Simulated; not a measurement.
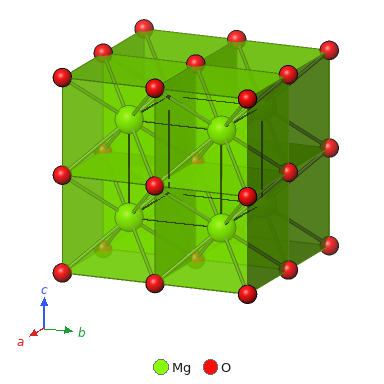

Crystal structure, polyhedral style, seen slightly off an axis. The wireframe shows the conventional unit cell. Some neighbours outside the box are added.

MgO, caesium chloride (CsCl, B2) type, space group Pm-3m (No. 221), a = 2.623 Å, b = 2.623 Å, c = 2.623 Å, α = 90.00°, β = 90.00°, γ = 90.00°. The structure was taken from a structure type filled with these elements by a generator (whether the compound takes this form wasn't checked). Earlier steps of the study may have refined or changed the cell and positions. It was run through an electronic-structure code as a DFT input.

This one geometry was computed with an electronic-structure code (DFT, plane waves, PAW) at six levels of theory: PBE, Hartree-Fock, PBE0, HSE06, LDA and r2SCAN. It was relaxed beforehand with r2SCAN.

Which level gives the highest pressure at this volume, and what does that say about its equilibrium volume?

Answer. Highest: PBE (6.2 GPa), which points to the largest equilibrium volume. Lowest, with the smallest volume: Hartree-Fock (-4.4 GPa) and LDA (-4.4 GPa). Levels within 0.5 GPa of each other can't be told apart.

How does the band gap change with the level of theory?

Answer. LDA: a gap of 2.57 eV, indirect; PBE: a gap of 2.64 eV, indirect; r2SCAN: a gap of 3.49 eV, indirect; HSE06: a gap of 4.20 eV, indirect; PBE0: a gap of 4.94 eV, indirect; Hartree-Fock: a gap of 12.94 eV, indirect.

Collect the results in a table.

Answer.
| level | cutoff (eV) | k-mesh of the run's cell | gap (eV) | pressure (GPa) |
| --- | --- | --- | --- | --- |
| PBE | 420 | 10×10×10 | 2.64 | 6.2 |
| Hartree-Fock | 420 | 6×6×6 | 12.94 | -4.4 |
| PBE0 | 420 | 6×6×6 | 4.94 | -0.6 |
| HSE06 | 420 | 6×6×6 | 4.20 | -0.8 |
| LDA | 420 | 10×10×10 | 2.57 | -4.4 |
| r2SCAN | 500 | 10×10×10 | 3.49 | 0.0 |

Gaps are taken on the k-mesh, the band path or extra points of each run.

Run times: 6 timed runs behind this (inputs of 2 atoms) needed 0.96 to 12 s of wall time each (median 6.1 s), on 4 threads of Arm Neoverse N1. For example: LDA single point, 0.96 s; PBE band structure, 1.1 s; r2SCAN single point, 1.5 s; PBE0 single point, 11 s; HSE06 single point, 11 s. Launch command: `dft run input.yaml --threads 4 --pin off --max-ram 7372MiB --backend cpu --events-out ev --progress --plain --runs-dir out`. Each time covers all that its run computed. The hosts were shared with other jobs. The program was a development build.
